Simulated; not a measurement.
# GaBi: gaps at several levels of theory, part 2 of 2

Aim: the band edges of GaBi at several levels of theory, all at one geometry, and what each level costs.

DFT PBEsol, scalar-relativistic, plane waves, PAW. Steps at another level of theory say so in their titles or inputs.

### 4 Levels with PBEsol, 250 eV and coarse mesh

File input.yaml:

```yaml
crystal:
  lattice:
    - [0.0, 3.1663369856, 3.1663369856]
    - [3.1663369856, 0.0, 3.1663369856]
    - [3.1663369856, 3.1663369856, 0.0]
  atoms:
    - { symbol: Ga, position: [0.0, 0.0, 0.0] }
    - { symbol: Bi, position: [0.25, 0.25, 0.25] }
basis:
  ecutwfc: 250
kpoints:
  mp_grid: { grid: [4, 4, 4] }
  band_path:
    path:
      - [0.0, 0.0, 0.0]
      - [-0.5, -0.5, 0.0]
      - [-0.375, -0.375, 0.25]
      - [-0.375, 0.0, 0.375]
      - [0.0, 0.0, 0.5]
      - [-0.5, -0.25, 0.25]
    npoints: 1
hamiltonian:
  xc: pbesol
scf:
  occupations: { method: gaussian, width: 0.1 }
  n_extra_bands: 4
output:
  forces: true
  stress: true
  eigenvalues: true
```

Command:

```
$ dft run input.yaml --threads 2 --pin off --max-ram 5120MiB --backend cpu --events-out ev --progress --plain --runs-dir out
```

What it wrote:

```text
Warning: basis.ecutwfc = 250 eV is below the records' recommended 420 eV, and the density's cutoff is lower with it unless basis.ecutrho_ratio is high enough to keep the records' density cutoff: compare with a run at a higher cutoff
Warning: RAYON_NUM_THREADS=2 ignored (pool sized by the plan → 2); use --threads N
scf.n_extra_bands = 4 over 14 filled bands (N_el = 28.0): the run solves 18 bands
[... 7 set-up lines as earlier in the session ...]
Crystal: 2 atoms, lattice volume = 63.489 Å³
Basis set: ecut = 250 eV, 537 PW (Γ), exchange–correlation on 48×48×48 points (8 copies of the dense FFT grid, shifted against one another)
Bands: 18, of which v1, the nominal top of the filled ones, is band 14 counted from 1 (13 counted from 0)
[... 2 set-up lines as earlier in the session ...]
k-points: 8 of 64 (time reversal used)
[... 10 set-up lines as earlier in the session ...]
SCF iter   1: F=—  HF=-15982.660976 eV  |F-HF|=—  |Δ(HF+E_count)|=         —  Δρ=1.32e-2  dr2=4.74e-2  ethr=1.77e-3  ⟨swp⟩=4.2  Hψ=606  notcnv=0
preconditioner: auto → none  [insulator: Δε(μ)=0.417 eV  Ē_g=18.507 eV  σ=0.100 eV  W_gap=0.50  n_scr=14 (ndim 8)  ℏωp=24.7 eV  f_vac=0.106  D(μ)=0.73/eV (n_scr^D=0)  ε∞_Penn≈2.8]
SCF iter   2: F=—  HF=-15982.466586 eV  |F-HF|=—  |Δ(HF+E_count)|=   1.94e-1  Δρ=1.09e-2  dr2=4.50e-2  ethr=1.69e-4  ⟨swp⟩=2.0  Hψ=350  notcnv=0  defer=2
SCF iter   3: F=—  HF=-15982.457860 eV  |F-HF|=—  |Δ(HF+E_count)|=   8.73e-3  Δρ=3.51e-3  dr2=3.85e-3  ethr=1.61e-4  ⟨swp⟩=2.0  Hψ=227  notcnv=0  defer=2
SCF iter   4: F=—  HF=-15982.457071 eV  |F-HF|=—  |Δ(HF+E_count)|=   7.89e-4  Δρ=9.70e-4  dr2=1.18e-3  ethr=1.38e-5  ⟨swp⟩=2.0  Hψ=213  notcnv=0  defer=2
SCF iter   5: F=—  HF=-15982.456601 eV  |F-HF|=—  |Δ(HF+E_count)|=   4.70e-4  Δρ=1.29e-4  dr2=8.13e-6  ethr=4.21e-6  ⟨swp⟩=2.5  Hψ=244  notcnv=0  defer=2
SCF iter   6: F=—  HF=-15982.456613 eV  |F-HF|=—  |Δ(HF+E_count)|=   1.19e-5  Δρ=1.58e-5  dr2=1.00e-7  ethr=2.90e-8  ⟨swp⟩=3.0  Hψ=230  notcnv=0  defer=2
SCF iter   7: F=-15982.456613 eV  HF=-15982.456613 eV  |F-HF|=5.53e-10  |Δ(HF+E_count)|=   6.18e-8  Δρ=1.98e-6  dr2=1.50e-9  ethr=3.57e-10  ⟨swp⟩=5.5  Hψ=599  notcnv=0
SCF 1 converged in 7 iterations: F = -15982.456613 eV  dr2 = 1.50e-9
NSCF: frozen V_eff on 6 k-points
SCF converged after 7 iterations
Free energy (F): -15982.456613 eV
Harris-Foulkes:  -15982.456613 eV  (|F-HF|=5.53e-10)
Internal energy: -15982.452920 eV  (E = F + TS)
E sigma→0 (E₀):  -15982.454766 eV
Entropy (-TS):   -0.003693 eV (-1.847 meV/atom)
Fermi energy:    7.249698 eV
--- Per-component energies (eV) ---
  E_band       = -216.442134
  E_kinetic    = 426.934266
  E_local      = -3902.485909  (includes V_loc(G=0)·N_el)
  E_nonlocal   = 993.674292
  E_hartree    = 1598.528543
  E_xc         = -218.858730
  E_vxc        = -202.294934  (∫ρ·V_xc dr)
  E_paw        = -12471.788455  (= ΣΔE_a)
  E_vpaw       = -729.294817  (= ΣTr[D̂ρ^β])
  E_aug_tail   = -0.032929  (compensation charges beyond the density's cutoff)
  E_ewald      = -2409.376727
  E_core_change = 0.952730  (= ΣΔE_core)
  E_smearing   = -0.003693  (= −TS)
  E_closure    = -0.000000  (closes the sum)
  Σ components = -15982.456613   (vs F -15982.456613, Δ=0.00e0)
--- Forces (eV/Å), atoms counted from 1 ---
  atom   1  Ga     0.00000000    -0.00000000    -0.00000000
  atom   2  Bi    -0.00000000     0.00000000     0.00000000
  max |Σ_I F_I| component: 9.25e-17 eV/Å
--- Stress (GPa, compression-positive) ---
        0.777118       0.000000       0.000000
       -0.000000       0.777118       0.000000
       -0.000000       0.000000       0.777118
  P = ⅓ Tr σ = 0.7771 GPa (7.771 kbar)
--- Band table (eV; the first three rows and the last of 8) ---
  k-point 0: bands = ["-15.0852", "-15.0852", "-15.0852", "-15.0452", "-15.0452", "-8.4228", "-8.4228", "-8.4228", "-8.3942", "-8.3942", "-4.7153", "5.7991", "7.7634", "7.7634", "7.7634", "10.3454", "10.3454", "10.3454"]
  k-point 1: bands = ["-15.1280", "-15.1189", "-15.1189", "-15.0905", "-15.0905", "-8.4972", "-8.4708", "-8.4708", "-8.4494", "-8.4494", "-4.2308", "3.1206", "7.0391", "7.0391", "7.6696", "11.1834", "11.1834", "12.1746"]
  k-point 2: bands = ["-15.1159", "-15.1159", "-15.1021", "-15.0891", "-15.0891", "-8.4795", "-8.4671", "-8.4671", "-8.4527", "-8.4527", "-3.5502", "1.2710", "6.5869", "6.5869", "7.2487", "11.3465", "11.3465", "13.5337"]
  k-point 7: bands = ["-15.0968", "-15.0931", "-15.0915", "-15.0727", "-15.0702", "-8.4909", "-8.4524", "-8.4371", "-8.4328", "-8.4282", "-3.0499", "1.0647", "4.4783", "4.7217", "11.0703", "11.1642", "11.9213", "12.2105"]
```

Wall time 0.83 s (2 threads of Intel Xeon Platinum 8488C (Sapphire Rapids), shared host); peak memory 0.34 GiB.

Levels at named points, in eV from the top of the last band filled by count:

| point | band 12 | band 13 | band 14 | band 15 | band 16 | band 17 |
| --- | --- | --- | --- | --- | --- | --- |
| Γ | -1.96 | 0.00 | 0.00 | 0.00 | 2.58 | 2.58 |
| X | -6.83 | -2.55 | -2.55 | 0.71 | 0.81 | 8.05 |
| U | -6.69 | -3.53 | -2.18 | 1.02 | 3.41 | 5.84 |
| K | -6.69 | -3.53 | -2.18 | 1.02 | 3.41 | 5.84 |
| L | -6.49 | -1.18 | -1.18 | -0.51 | 3.58 | 3.58 |
| W | -6.70 | -3.29 | -3.04 | 3.31 | 3.40 | 4.16 |

### 5 Levels with LDA

input.yaml, as its differences from that of step 4:

```diff
@@ -9,5 +9,5 @@
 basis:
-  ecutwfc: 250
+  ecutwfc: 420
 kpoints:
-  mp_grid: { grid: [4, 4, 4] }
+  mp_grid: { grid: [12, 12, 12] }
   band_path:
@@ -22,3 +22,3 @@
 hamiltonian:
-  xc: pbesol
+  xc: lda
 scf:
@@ -30 +30,5 @@
   eigenvalues: true
+  write_density: true
+  write_potential: true
+  elf: true
+  volumetric_format: npy
```

Command:

```
$ dft run input.yaml --threads 2 --pin off --max-ram 5120MiB --backend cpu --events-out ev --progress --plain --runs-dir out
```

What it wrote:

```text
Warning: RAYON_NUM_THREADS=2 ignored (pool sized by the plan → 2); use --threads N
scf.n_extra_bands = 4 over 14 filled bands (N_el = 28.0): the run solves 18 bands
[... 4 set-up lines as earlier in the session ...]
Functional definition: SPW92
  exchange = slater_x
  correlation = pw_c
Crystal: 2 atoms, lattice volume = 63.489 Å³
Basis set: ecut = 420 eV, 1243 PW (Γ)
Bands: 18, of which v1, the nominal top of the filled ones, is band 14 counted from 1 (13 counted from 0)
[... 2 set-up lines as earlier in the session ...]
k-points: 72 of 1728 (time reversal used)
[... 9 set-up lines as earlier in the session ...]
Functional: x = slater, c = lda
SCF iter   1: F=—  HF=-15792.732397 eV  |F-HF|=—  |Δ(HF+E_count)|=         —  Δρ=4.25e-3  dr2=7.57e-3  ethr=1.77e-3  ⟨swp⟩=5.7  Hψ=6316  notcnv=0
preconditioner: auto → none  [insulator: Δε(μ)=0.155 eV  Ē_g=18.636 eV  σ=0.100 eV  W_gap=0.61  n_scr=14 (ndim 8)  ℏωp=24.7 eV  f_vac=0.104  D(μ)=0.21/eV (n_scr^D=0)  ε∞_Penn≈2.8]
SCF iter   2: F=—  HF=-15792.730685 eV  |F-HF|=—  |Δ(HF+E_count)|=   1.71e-3  Δρ=1.50e-3  dr2=7.65e-4  ethr=2.70e-5  ⟨swp⟩=2.9  Hψ=2838  notcnv=0
SCF iter   3: F=—  HF=-15792.730834 eV  |F-HF|=—  |Δ(HF+E_count)|=   1.50e-4  Δρ=6.08e-4  dr2=1.11e-4  ethr=2.73e-6  ⟨swp⟩=1.0  Hψ=1296  notcnv=0
SCF iter   4: F=—  HF=-15792.730860 eV  |F-HF|=—  |Δ(HF+E_count)|=   2.57e-5  Δρ=2.92e-5  dr2=3.53e-7  ethr=3.98e-7  ⟨swp⟩=2.9  Hψ=1948  notcnv=0
SCF iter   5: F=—  HF=-15792.730863 eV  |F-HF|=—  |Δ(HF+E_count)|=   2.93e-6  Δρ=1.85e-5  dr2=2.37e-7  ethr=1.26e-9  ⟨swp⟩=2.4  Hψ=2432  notcnv=0
SCF iter   6: F=-15792.730863 eV  HF=-15792.730863 eV  |F-HF|=1.46e-9  |Δ(HF+E_count)|=   1.51e-7  Δρ=3.48e-6  dr2=4.11e-9  ethr=3.57e-10  ⟨swp⟩=7.3  Hψ=9055  notcnv=0
SCF 1 converged in 6 iterations: F = -15792.730863 eV  dr2 = 4.11e-9
NSCF: frozen V_eff on 6 k-points
SCF converged after 6 iterations
Free energy (F): -15792.730863 eV
Harris-Foulkes:  -15792.730863 eV  (|F-HF|=1.46e-9)
Internal energy: -15792.729815 eV  (E = F + TS)
E sigma→0 (E₀):  -15792.730339 eV
Entropy (-TS):   -0.001048 eV (-0.524 meV/atom)
Fermi energy:    7.326011 eV
--- Per-component energies (eV) ---
  E_band       = -211.929777
  E_kinetic    = 419.703344
  E_local      = -3902.169702  (includes V_loc(G=0)·N_el)
  E_nonlocal   = 987.566311
  E_hartree    = 1592.830928
  E_xc         = -218.520045
  E_vxc        = -202.255271  (∫ρ·V_xc dr)
  E_paw        = -12264.486870  (= ΣΔE_a)
  E_vpaw       = -700.439562  (= ΣTr[D̂ρ^β])
  E_aug_tail   = -0.000649  (compensation charges beyond the density's cutoff)
  E_ewald      = -2409.376727
  E_core_change = 1.723595  (= ΣΔE_core)
  E_smearing   = -0.001048  (= −TS)
  E_closure    = -0.000000  (closes the sum)
  Σ components = -15792.730863   (vs F -15792.730863, Δ=0.00e0)
--- Forces (eV/Å), atoms counted from 1 ---
  atom   1  Ga     0.00000000    -0.00000000     0.00000000
  atom   2  Bi    -0.00000000    -0.00000000    -0.00000000
  max |Σ_I F_I| component: 3.01e-17 eV/Å
--- Stress (GPa, compression-positive) ---
       -1.394169       0.000000      -0.000000
        0.000000      -1.394169       0.000000
        0.000000       0.000000      -1.394169
  P = ⅓ Tr σ = -1.3942 GPa (-13.942 kbar)
--- Band table (eV; the first three rows and the last of 72) ---
  k-point 0: bands = ["-15.1671", "-15.1671", "-15.1671", "-15.1278", "-15.1278", "-7.7695", "-7.7695", "-7.7695", "-7.7307", "-7.7307", "-4.9407", "5.5185", "7.4744", "7.4744", "7.4744", "10.1409", "10.1409", "10.1409"]
  k-point 1: bands = ["-15.1670", "-15.1666", "-15.1666", "-15.1276", "-15.1276", "-7.7725", "-7.7689", "-7.7689", "-7.7309", "-7.7309", "-4.8818", "4.9857", "7.3549", "7.3549", "7.6437", "10.2627", "10.2994", "10.2994"]
  k-point 2: bands = ["-15.1669", "-15.1652", "-15.1652", "-15.1273", "-15.1273", "-7.7805", "-7.7670", "-7.7670", "-7.7313", "-7.7313", "-4.7114", "3.9537", "7.0834", "7.0834", "7.6454", "10.6512", "10.6512", "10.8780"]
  k-point 71: bands = ["-15.1665", "-15.1618", "-15.1518", "-15.1291", "-15.1221", "-7.8262", "-7.7530", "-7.7510", "-7.7354", "-7.7339", "-3.2696", "0.8299", "4.2528", "4.5013", "10.7874", "10.9516", "11.6946", "12.0272"]
```

It took 4.3 s on 2 threads of Intel Xeon Platinum 8488C (Sapphire Rapids), shared host; peak memory 0.45 GiB.

Levels at named points, in eV from the top of the last band filled by count:

| point | band 12 | band 13 | band 14 | band 15 | band 16 | band 17 |
| --- | --- | --- | --- | --- | --- | --- |
| Γ | -1.96 | 0.00 | 0.00 | 0.00 | 2.67 | 2.67 |
| X | -6.77 | -2.49 | -2.49 | 0.79 | 0.92 | 8.05 |
| U | -6.63 | -3.45 | -2.12 | 1.11 | 3.47 | 5.87 |
| K | -6.63 | -3.45 | -2.12 | 1.11 | 3.47 | 5.87 |
| L | -6.43 | -1.13 | -1.13 | -0.46 | 3.68 | 3.68 |
| W | -6.64 | -3.22 | -2.97 | 3.31 | 3.48 | 4.22 |

### 6 Levels with PBE0

input.yaml, as its differences from that of step 5:

```diff
@@ -11,3 +11,3 @@
 kpoints:
-  mp_grid: { grid: [12, 12, 12] }
+  mp_grid: { grid: [4, 4, 4] }
   band_path:
@@ -22,3 +22,3 @@
 hamiltonian:
-  xc: lda
+  xc: pbe0
 scf:
@@ -27,4 +27,2 @@
 output:
-  forces: true
-  stress: true
   eigenvalues: true
```

Command:

```
$ dft run input.yaml --threads 2 --pin off --max-ram 5120MiB --backend cpu --events-out ev --progress --plain --runs-dir out
```

What it wrote:

```text
Warning: RAYON_NUM_THREADS=2 ignored (pool sized by the plan → 2); use --threads N
scf.n_extra_bands = 4 over 14 filled bands (N_el = 28.0): the run solves 18 bands
[... 4 set-up lines as earlier in the session ...]
Functional definition: PBE0
  parameter a = 0.25
  parameter kappa = 0.804
  parameter beta = 0.06672455060314922
  exchange = (1 - a)*pbe_x(kappa = kappa, mu = beta*pi^2/3) + a*exact_x
  correlation = pbe_c(beta = beta)
Crystal: 2 atoms, lattice volume = 63.489 Å³
Basis set: ecut = 420 eV, 1243 PW (Γ)
Bands: 18, of which v1, the nominal top of the filled ones, is band 14 counted from 1 (13 counted from 0)
[... 2 set-up lines as earlier in the session ...]
k-points: 8 of 64 (time reversal used)
[... 9 set-up lines as earlier in the session ...]
Functional: x = pbe(κ = 0.804, μ = 0.2195149727645171), c = pbe(β = 0.06672455060314922), warm-up for x = 0.75 pbe(κ = 0.804, μ = 0.2195149727645171) + 0.25 exact, c = pbe(β = 0.06672455060314922)
SCF iter   1: F=—  HF=-16179.338272 eV  |F-HF|=—  |Δ(HF+E_count)|=         —  Δρ=6.49e-4  dr2=9.61e-5  ethr=1.77e-3  ⟨swp⟩=6.5  Hψ=577  notcnv=0
preconditioner: auto → none  [insulator: Δε(μ)=0.373 eV  Ē_g=18.642 eV  σ=0.100 eV  W_gap=0.50  n_scr=14 (ndim 8)  ℏωp=24.7 eV  f_vac=0.104  D(μ)=0.71/eV (n_scr^D=0)]
SCF iter   2: F=—  HF=-16179.339530 eV  |F-HF|=—  |Δ(HF+E_count)|=   1.26e-3  Δρ=3.12e-4  dr2=2.22e-5  ethr=3.43e-7  ⟨swp⟩=5.0  Hψ=569  notcnv=0
SCF iter   3: F=—  HF=-16179.339617 eV  |F-HF|=—  |Δ(HF+E_count)|=   8.73e-5  Δρ=1.09e-4  dr2=4.83e-6  ethr=7.92e-8  ⟨swp⟩=4.0  Hψ=349  notcnv=0
iter 4 solved again at ethr=3.79e-10 eV; its pass at ethr=1.72e-8 eV (dr2=1.06e-7 eV) is discarded
SCF iter   4: F=—  HF=-16179.339622 eV  |F-HF|=—  |Δ(HF+E_count)|=   5.22e-6  Δρ=1.78e-5  dr2=1.15e-7  ethr=3.79e-10  ⟨swp⟩=4.0  Hψ=708  notcnv=0
SCF iter   5: F=—  HF=-16179.339623 eV  |F-HF|=—  |Δ(HF+E_count)|=   4.61e-7  Δρ=5.17e-6  dr2=1.12e-8  ethr=3.79e-10  ⟨swp⟩=3.1  Hψ=287  notcnv=0
SCF iter   6: F=-16179.339623 eV  HF=-16179.339623 eV  |F-HF|=4.37e-10  |Δ(HF+E_count)|=   5.74e-8  Δρ=1.12e-6  dr2=6.64e-10  ethr=4.01e-11  ⟨swp⟩=4.0  Hψ=322  notcnv=0
SCF 1 converged in 6 iterations: F = -16179.339623 eV  dr2 = 6.64e-10
[... 2 set-up lines as earlier in the session ...]
Functional: x = 0.75 pbe(κ = 0.804, μ = 0.2195149727645171) + 0.25 exact, c = pbe(β = 0.06672455060314922)
Frozen-core exchange: fock
iter 1 solved again at ethr=5.11e-5 eV; its pass at ethr=1.00e-1 eV (dr2=1.43e-2 eV) is discarded
SCF iter   1: F=—  HF=-16180.529668 eV  |F-HF|=—  |Δ(HF+E_count)|=         —  Δρ=1.01e-2  dr2=2.61e-2  ethr=5.11e-5  ⟨swp⟩=5.0  Hψ=821  notcnv=0
eigensolver tolerance schedule calibrated: the retry pair's looser diagonalisation under-reported the residual by θ = 0.40 (0.12/decade); ethr = c·dr2/N_el runs at the constant in force after the calibration composes with the one it found (an armed cap, an earlier calibration), c = 6.8e-2
preconditioner: auto → none  [insulator: Δε(μ)=1.090 eV  Ē_g=21.944 eV  σ=0.100 eV  W_gap=0.52  n_scr=14 (ndim 8)  ℏωp=24.7 eV  f_vac=0.104  D(μ)=0.80/eV (n_scr^D=0)]
SCF iter   2: F=—  HF=-16180.517953 eV  |F-HF|=—  |Δ(HF+E_count)|=   1.17e-2  Δρ=2.13e-3  dr2=3.44e-3  ethr=5.11e-5  ⟨swp⟩=4.0  Hψ=372  notcnv=0
[... 8 lines left out ...]
SCF 2 converged in 10 iterations: F = -16180.532822 eV  dr2 = 5.87e-8
hybrid outer 1: dexx = +2.617e-2 eV, tail = 2.19e-2 eV
Frozen-core exchange: fock
SCF iter   1: F=—  HF=-16180.542022 eV  |F-HF|=—  |Δ(HF+E_count)|=         —  Δρ=5.42e-4  dr2=2.91e-4  ethr=3.91e-4  ⟨swp⟩=2.0  Hψ=288  notcnv=0
preconditioner: auto → none  [insulator: Δε(μ)=0.367 eV  Ē_g=21.825 eV  σ=0.100 eV  W_gap=0.67  n_scr=14 (ndim 8)  ℏωp=24.7 eV  f_vac=0.105  D(μ)=0.48/eV (n_scr^D=0)]
iter 2 solved again at ethr=3.96e-9 eV; its pass at ethr=6.90e-7 eV (dr2=1.11e-6 eV) is discarded
SCF iter   2: F=-16180.541975 eV  HF=-16180.541975 eV  |F-HF|=9.86e-8  |Δ(HF+E_count)|=   4.62e-5  Δρ=4.59e-5  dr2=9.30e-5  ethr=3.96e-9  ⟨swp⟩=4.1  Hψ=763  notcnv=0
eigensolver tolerance schedule: the retry pair's looser diagonalisation over-reported the residual by 0.17 of it (diagonalisation noise at 0.17 of the residual, at the tolerance the schedule requests for it); recorded, not acted on — ethr = c·dr2/N_el stays at c = 1.0e-1
SCF 3 stopped early in 2 iterations: F = -16180.541975 eV  dr2 = 9.30e-5
hybrid outer 2: dexx = +2.000e-3 eV, tail = 5.10e-4 eV, Δε = 1.66e-1 eV (about 3.75e-2 eV left of the loop's levels)
Frozen-core exchange: fock
SCF iter   1: F=—  HF=-16180.543950 eV  |F-HF|=—  |Δ(HF+E_count)|=         —  Δρ=7.21e-5  dr2=7.82e-6  ethr=3.36e-6  ⟨swp⟩=2.2  Hψ=290  notcnv=0
preconditioner: auto → none  [insulator: Δε(μ)=0.564 eV  Ē_g=21.828 eV  σ=0.100 eV  W_gap=0.67  n_scr=14 (ndim 8)  ℏωp=24.7 eV  f_vac=0.107  D(μ)=0.48/eV (n_scr^D=0)]
iter 2 solved again at ethr=1.89e-10 eV; its pass at ethr=1.10e-8 eV (dr2=5.30e-8 eV) is discarded
SCF iter   2: F=—  HF=-16180.543950 eV  |F-HF|=—  |Δ(HF+E_count)|=   5.27e-7  Δρ=1.41e-5  dr2=4.64e-6  ethr=1.89e-10  ⟨swp⟩=4.0  Hψ=726  notcnv=0  defer=1
SCF iter   3: F=—  HF=-16180.544012 eV  |F-HF|=—  |Δ(HF+E_count)|=   6.19e-5  Δρ=3.27e-5  dr2=8.69e-7  ethr=1.87e-10  ⟨swp⟩=5.4  Hψ=512  notcnv=0
SCF iter   4: F=—  HF=-16180.544012 eV  |F-HF|=—  |Δ(HF+E_count)|=   2.99e-7  Δρ=2.42e-6  dr2=7.39e-8  ethr=1.87e-10  ⟨swp⟩=4.1  Hψ=388  notcnv=0
SCF iter   5: F=—  HF=-16180.544012 eV  |F-HF|=—  |Δ(HF+E_count)|=   3.77e-7  Δρ=5.92e-6  dr2=2.92e-8  ethr=1.14e-11  ⟨swp⟩=5.2  Hψ=517  notcnv=0
SCF iter   6: F=-16180.544012 eV  HF=-16180.544012 eV  |F-HF|=2.91e-11  |Δ(HF+E_count)|=   9.41e-9  Δρ=1.79e-7  dr2=1.98e-9  ethr=1.14e-11  ⟨swp⟩=4.1  Hψ=353  notcnv=0
SCF 4 converged in 6 iterations: F = -16180.544012 eV  dr2 = 1.98e-9
hybrid outer 3: dexx = +7.792e-6 eV, tail = 2.80e-8 eV, Δε = 1.15e-1 eV (about 3.89e-3 eV left of the loop's levels)
hybrid SCF converged: 3 outer / 18 inner (+6 warm-up), last move |dexx| = 7.79e-6 eV, tail = 2.80e-8 eV
Stability not checked: this state was not tested for a lower state beside it, because the functional holds exact exchange (a hybrid, or Hartree-Fock), whose exchange loop this test does not read (fock_operator; see scf.lower_state_search)
Free energy (F): -16180.544012 eV
Frozen-core exchange: fock
Harris-Foulkes:  -16180.544012 eV  (|F-HF|=2.91e-11)
Internal energy: -16180.541602 eV  (E = F + TS)
E sigma→0 (E₀):  -16180.542807 eV
Entropy (-TS):   -0.002410 eV (-1.205 meV/atom)
Fermi energy:    7.423120 eV
--- Per-component energies (eV) ---
  E_band       = -270.384207
  E_kinetic    = 416.983642
  E_local      = -3899.669961  (includes V_loc(G=0)·N_el)
  E_nonlocal   = 985.342945
  E_hartree    = 1600.799259
  E_xc         = -168.057958
  E_vxc        = -153.992342  (∫ρ·V_xc dr)
  E_exx        = -94.519724  (= α·E_x^exact, valence–valence)
  E_paw        = -12612.293010  (= ΣΔE_a)
  E_vpaw       = -631.606779  (= ΣTr[D̂ρ^β])
  E_aug_tail   = -0.000549  (compensation charges beyond the density's cutoff)
  E_ewald      = -2409.376727
  E_core_change = 0.250480  (= ΣΔE_core)
  E_smearing   = -0.002410  (= −TS)
  E_closure    = -0.000000  (closes the sum)
  Σ components = -16180.544012   (vs F -16180.544012, Δ=-1.82e-12)
--- Band table (eV; the first three rows and the last of 8) ---
  k-point 0: bands = ["-17.3938", "-17.3938", "-17.3938", "-17.3495", "-17.3495", "-10.8494", "-10.8494", "-10.8494", "-10.8096", "-10.8096", "-6.3261", "6.0211", "7.3926", "7.3926", "7.3926", "11.1532", "11.1532", "11.1532"]
  k-point 1: bands = ["-17.3931", "-17.3902", "-17.3902", "-17.3481", "-17.3481", "-10.8623", "-10.8447", "-10.8447", "-10.8110", "-10.8110", "-5.7733", "2.3704", "6.4940", "6.4940", "8.3529", "12.0486", "12.0486", "13.1634"]
  k-point 2: bands = ["-17.3926", "-17.3871", "-17.3871", "-17.3462", "-17.3462", "-10.8747", "-10.8401", "-10.8401", "-10.8122", "-10.8122", "-4.9692", "0.1556", "5.9627", "5.9627", "7.9587", "12.2142", "12.2142", "14.5592"]
  k-point 7: bands = ["-17.3931", "-17.3881", "-17.3777", "-17.3502", "-17.3430", "-10.8881", "-10.8338", "-10.8312", "-10.8151", "-10.8128", "-4.3740", "-0.0879", "3.6774", "3.9635", "12.0296", "12.1569", "12.7338", "13.1364"]
Error: the pass "band path" is not served: it follows an SCF under a hybrid functional, so it would have to apply that functional's exchange operator directly, as a sum over orbital pairs, which on k-points of its own, be they those of the SCF's mesh, such a pass takes under an unscreened kernel only where the SCF fills whole bands under a gap, and this one does not: choose a screened hybrid (hamiltonian.xc: hse06, with scf.exx.singularity left out), or do without the pass (a density of states without output.dos.nscf_kmesh is summed over the SCF's own levels)
```

Wall time 14 s (2 threads of Intel Xeon Platinum 8488C (Sapphire Rapids), shared host); peak memory 0.98 GiB.

The run ended with an error.

### 7 The ladder

| level | k mesh | gap (eV) | least direct gap (eV) | top at | bottom at | CPU time (s) |
| --- | --- | --- | --- | --- | --- | --- |
| PBEsol, 250 eV and coarse mesh | 4×4×4 | 0.00 | 0.00 | Γ | L | 1.2 |
| LDA | 12×12×12 | 0.00 | 0.00 | Γ | L | 8.1 |

Gaps are by band count over the mesh and the named points; a gap of 0 means that the bands overlap or touch.

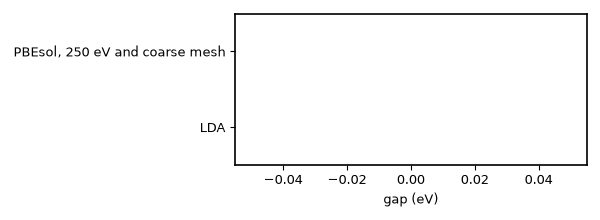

The gap at each level.

### 8 Summary of results

This closing draws on all 2 parts. Changes of volume or cell count from the first structure of part 1.

| quantity | value |
| --- | --- |
| relaxed cell (conventional) | a = 6.333 Å, b = 6.333 Å, c = 6.333 Å, α = 90.00°, β = 90.00°, γ = 90.00° |
| space group (0.01 Å) | F-43m (No. 216) |
| volume | 31.74 Å³/atom |
| formation energy (elements from runs with the same settings, not shown) | +0.05 eV/atom |
| gap, LDA | 0.00 eV |

The relaxed volume is 1.5 % smaller than at the start. At LDA the bands touch or overlap. The cheap run is there to show what low settings cost; its numbers aren't properties. Spin-orbit coupling is left out for Bi. The settings are coarse, so take the values as rough.
